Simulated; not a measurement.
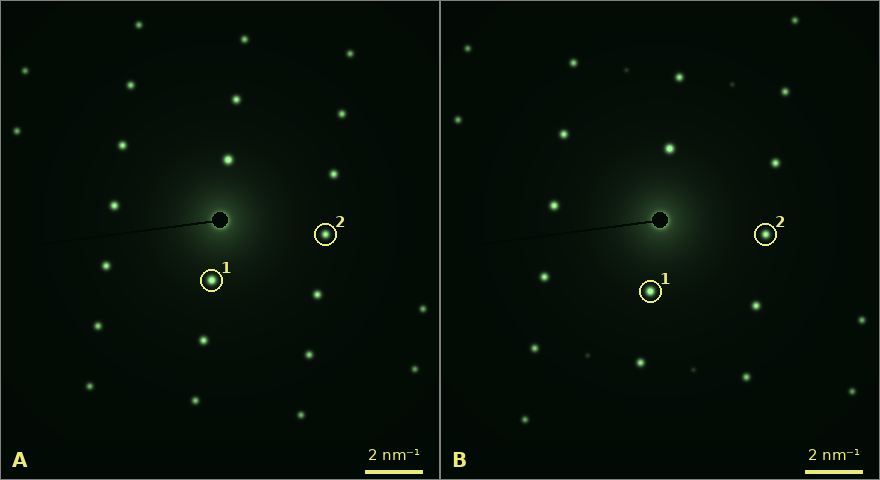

Kinematic electron diffraction patterns (120 kV, B = 0.5 Å², same scale) along [010] of the run's own cell, for the start and the end of one relaxation of AgCl with the program, DFT PBE, scalar-relativistic, plane waves, PAW. k mesh 8×8×10. The start is a generated model structure, and the relaxation ends in the nearest stationary point of its symmetry, not necessarily the ground state. Spot 1 is 0 0 -1 and spot 2 is -2 0 0 in both.

Start structure:

```yaml
crystal:
  lattice:
    - [5.29618, 0.00000, 0.00000]
    - [0.00000, 5.29618, 0.00000]
    - [0.00000, 0.00000, 3.92822]
  atoms:
    - { symbol: Ag, position: [0.00000, 0.50000, 0.00965] }
    - { symbol: Ag, position: [0.50000, 0.00000, 0.99035] }
    - { symbol: Cl, position: [0.00000, 0.00000, 0.00000] }
    - { symbol: Cl, position: [0.50000, 0.50000, 0.00000] }
```

Which pattern belongs to the start structure, and which to the relaxed one?

B is the start: its cell gives d(1) = 3.928 Å, d(2) = 2.648 Å and an angle of 90.0°. A is the relaxed structure, with d(1) = 4.654 Å (+18.5 %), d(2) = 2.654 Å (+0.2 %) and 90.0°.

What did the relaxation do to the structure and the energy?

The volume changed by +19.0 % to 32.77 Å³ an atom; with the mean shift removed, the atoms moved by up to 0.06 Å relative to the cell; the space group stayed P4/nmm (No. 129); the free energy fell by 3.3 meV an atom. Relaxed cell: a = 5.307 Å, b = 5.307 Å, c = 4.654 Å, α = 90.00°, β = 90.00°, γ = 90.00°.

The PBE cell relaxation behind this (4 atoms in its input) took 67 s of wall time on one thread of AMD EPYC 9R45 (Zen 5), with a peak memory of 0.63 GiB. Launch command: `dft run input.yaml --threads 1 --pin off --max-ram 2560MiB --backend cpu --events-out ev --progress --plain --runs-dir out`. The host was shared, so the time is rough. The program was a development build.
